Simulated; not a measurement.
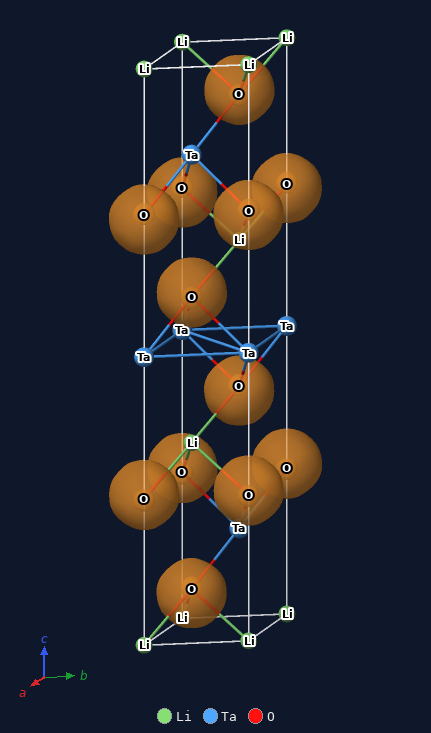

*LiTaO2. Isosurface of the ELF at 0.6 (orange), seen slightly off an axis. Only the valence region is drawn (cores and ρ < 0.01 e/Å³ removed). Sticks mark near contacts.*

Space group R-3m; started from the layered alpha-NaFeO2 prototype, which need not be the ambient phase; the program warned that a starting moment wasn't kept; spin-polarised, but the moments vanished.

Theory: DFT r2SCAN, scalar-relativistic, plane waves, PAW.

Core electrons are frozen (PAW), and the valence fields are smoothed inside the atomic spheres.

Input file:

```
crystal:
  lattice:
    - [1.4235887847, 0.821909368, 5.3712433749]
    - [-1.4235887847, 0.821909368, 5.3712433749]
    - [0.0, -1.6438187361, 5.3712433749]
  atoms:
    - { symbol: Li, position: [0.0, 0.0, 0.0] }
    - { symbol: Ta, position: [0.5, 0.5, 0.5], spin: 2.5 }
    - { symbol: O, position: [0.2537509476, 0.2537509476, 0.2537509476] }
    - { symbol: O, position: [0.7462490524, 0.7462490524, 0.7462490524] }
basis:
  ecutwfc: 500
kpoints:
  mp_grid: { grid: [18, 18, 18] }
hamiltonian:
  xc: r2scan
scf:
  occupations: { method: gaussian, width: 0.1 }
output:
  forces: true
  stress: true
  eigenvalues: true
  populations: true
  write_density: true
  write_potential: true
  elf: true
  volumetric_format: npy
magnetization:
  spin_polarized: true
```

Command:

```sh
dft run input.yaml --threads 1 --pin off --max-ram 2560MiB --backend cpu --events-out ev --progress --plain --runs-dir out
```

Below, planes, directions and counts refer to the conventional cell (a = 2.85 Å, b = 2.85 Å, c = 16.11 Å, α = 90.00°, β = 90.00°, γ = 120.00°).

Describe the localisation domains.

At this value the surface marks out six regions wrapped around O (the valence shell of each), counted in one cell of 12 atoms. Any copies at cell faces, edges or corners count once. Profiles from the grid: Li–O (2.08 Å): the ELF peaks at about 0.85 in the valence shell of O, 0.6 Å from its nucleus, and is about 0.50 at the midpoint. Ta–O (2.16 Å): the ELF peaks at about 0.80 in the valence shell of O, 0.6 Å from its nucleus, and is about 0.15 at the midpoint: no shared electron pair shows on this line.

Metal or insulator at this level of theory?

It has no gap at the Fermi level in this calculation; for some compounds with open d or f shells that is a failure of the functional, or of the magnetic order tried, and not a property.

Timing: the r2SCAN single point behind this (4 atoms in its input) took 7.7 min of wall time on one thread of Intel Xeon at 2.5 GHz (Skylake/Cascade Lake), with a peak memory of 1.2 GiB. The host was shared, so the time is rough. The program was a development build.
